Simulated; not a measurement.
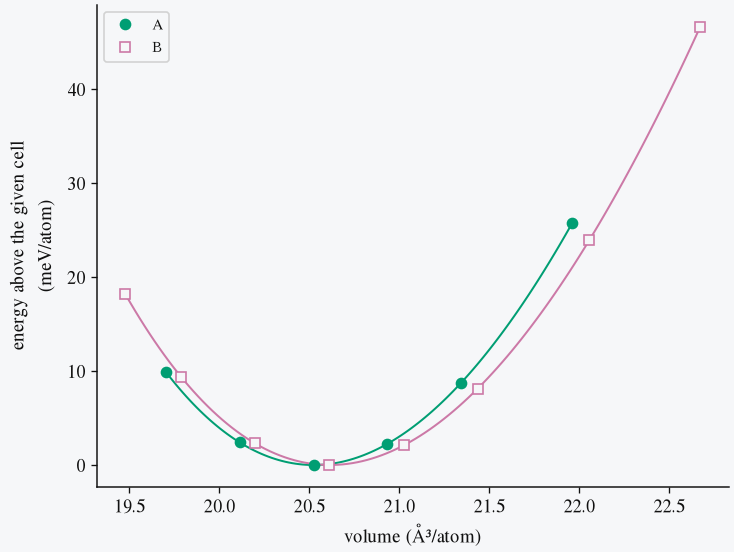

The figure compares two calculations of the energy against volume, each curve from its own zero. The first is for ScAs, space group Fm-3m (No. 225) (cell built by us, not taken from a database).

The cell holds 2 atoms.

Calculation: plane-wave density functional theory, PAW datasets, Gaussian smearing 0.05 eV: equation of state, the given cell scaled in volume with shape and atoms relaxed at each volume (as far as symmetry leaves them free); third-order Birch-Murnaghan fit. Level: PBE, no spin polarisation.

```tsv
setting	value
PAW set	soft_2
wave cutoff	420 eV
k mesh	10×10×10
symmetry use	detected
```

In the second, the level changes from PBE to r2SCAN, each curve being scaled from that level's own relaxed cell. The second calculation uses wave cutoff 500.0 eV.

Question: Which of A and B is the second calculation, and what did the change do?

Answer: A. The equilibrium volume falls from 20.61 to 20.52 Å³/atom (−0.4 %) and the bulk modulus rises from 84.8 to 90.9 GPa (+7.2 %).

V0 and the bulk modulus come from third-order Birch–Murnaghan fits.

Wall-clock times with 2 atoms in the input, where recorded: PBE single point (8 runs), 1 to 9.1 s each on 2 threads of Arm Neoverse V1; r2SCAN single point (6 runs), 4.5 to 19 s each on 2 threads (processor not recorded). The times give a sense of scale, and aren't a controlled comparison. Some hosts were shared with other jobs. The program was a development build.
